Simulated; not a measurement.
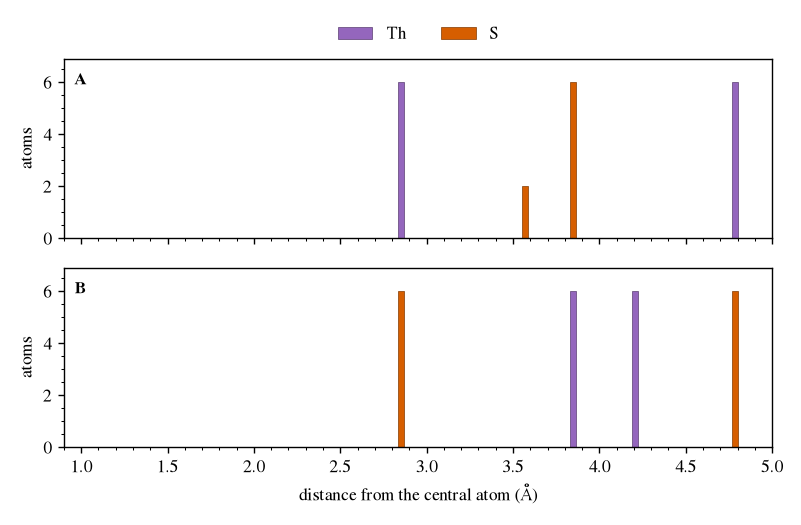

Neighbour shells computed from the structure of ThS: each bar gives the number of atoms of one element at one distance (within 0.03 Å) from a central atom. It is based on coordinates from a relaxation with DFT PBEsol, scalar-relativistic, plane waves, PAW; the starting structure was generated, so it need not be a known form of this composition.

```
a = 3.845 Å, b = 3.845 Å, c = 7.144 Å, α = 90.00°, β = 90.00°, γ = 120.00°
Th1  0.3333  0.6667  0.2500
Th2  0.6667  0.3333  0.7500
S3  0.0000  0.0000  0.0000
S4  0.0000  0.0000  0.5000
```

### Which atom of the list is the centre of each panel?

panel A: S3 (or an equivalent site: S4); panel B: Th1 (or an equivalent site: Th2).

### List the closest shells (up to six) of each central atom.

Panel A: 6 Th at 2.85 Å, 2 S at 3.57 Å, 6 S at 3.84 Å, 6 Th at 4.79 Å
Panel B: 6 S at 2.85 Å, 6 Th at 3.84 Å, 6 Th at 4.21 Å, 6 S at 4.79 Å

Cost: a run of the PBEsol elastic-constant calculation behind this (4 atoms in its input) took 58 s (wall time) on 4 threads of Arm Neoverse V2. The host was shared with other jobs. The program was a development build.
